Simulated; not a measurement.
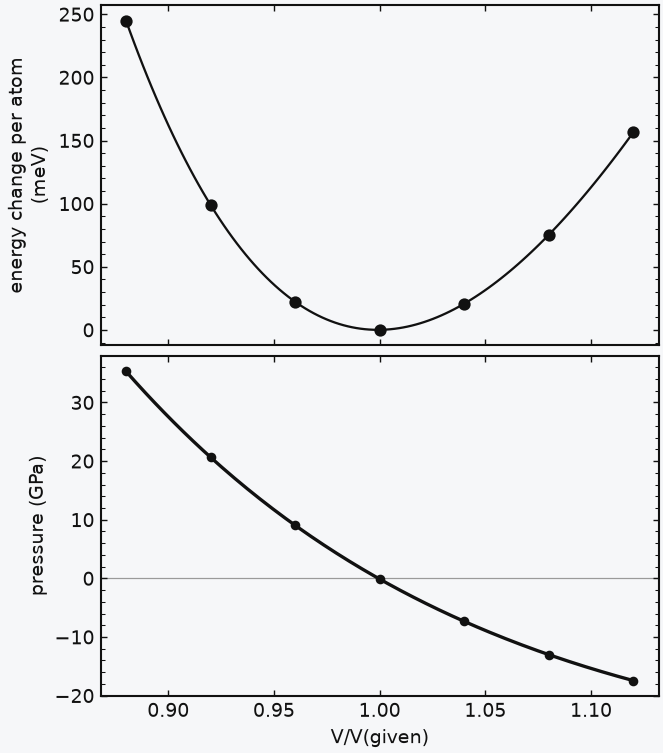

Figure. Energy change per atom and pressure against V/V(given) for Ir, space group Fd-3m (No. 227).

V(given) is 21.09 Å³/atom.

A third-order Birch–Murnaghan fit gives V0 = 21.08 Å³/atom, B0 = 204 GPa and B′ = 4.9. The energy change per atom is 245 meV at V/V(given) 0.88 and 156 meV at 1.12; the lowest computed point is at V/V(given) 1.00 (0 meV). The pressure falls from 35.31 GPa at V/V(given) 0.88 to −17.44 GPa at 1.12, and changes sign near 1.00.

Computed with an electronic-structure code: plane-wave DFT, scalar-relativistic PAW made under PBE with cores redone for the functional, no dispersion; the given relaxed cell is scaled uniformly, energy at zero smearing counts from the unscaled cell, pressure at the given Fermi-Dirac smearing is positive in compression. Level: r2SCAN, spin-polarised. The state reached is without moments.

```
       setting     value
   wave cutoff    500 eV
smearing width   0.05 eV
        k mesh  16×16×16
```

Starting cell:
```
Ir
1.0
     0.00000    2.76307    2.76307
     2.76307    0.00000    2.76307
     2.76307    2.76307    0.00000
Ir
2
Direct
  0.12500 0.12500 0.12500
  0.87500 0.87500 0.87500
```

One of the inputs:
```
crystal:
  lattice:
    - [0.0, 2.7257311288, 2.7257311288]
    - [2.7257311288, 0.0, 2.7257311288]
    - [2.7257311288, 2.7257311288, 0.0]
  atoms:
    - { symbol: Ir, position: [0.125, 0.125, 0.125], spin: 1.0 }
    - { symbol: Ir, position: [0.875, 0.875, 0.875], spin: 1.0 }
hamiltonian:
  xc: r2scan
  pseudopotentials:
    kind: paw
    paw:
      Ir: "pseudopotentials/Ir.paw"
basis:
  ecutwfc: 500
  fft_grid_basis: typed
kpoints:
  mp_grid: { grid: [16, 16, 16], shift: [0, 0, 0] }
magnetization:
  spin_polarized: true
scf:
  occupations: { method: fermi_dirac, width: 0.05 }
output:
  stress: true
```

Time and hardware: 7 timed runs behind this (r2SCAN equation of state; inputs of 2 atoms) needed 8.8 to 15 s of wall time each (median 11 s), on 2 threads of Arm Neoverse V2. Launch command: `dft run input.yaml --threads 2 --pin off --max-ram 6144MiB --backend cpu --events-out ev --progress --plain --runs-dir out`. The hosts were shared, and the program was a development build.
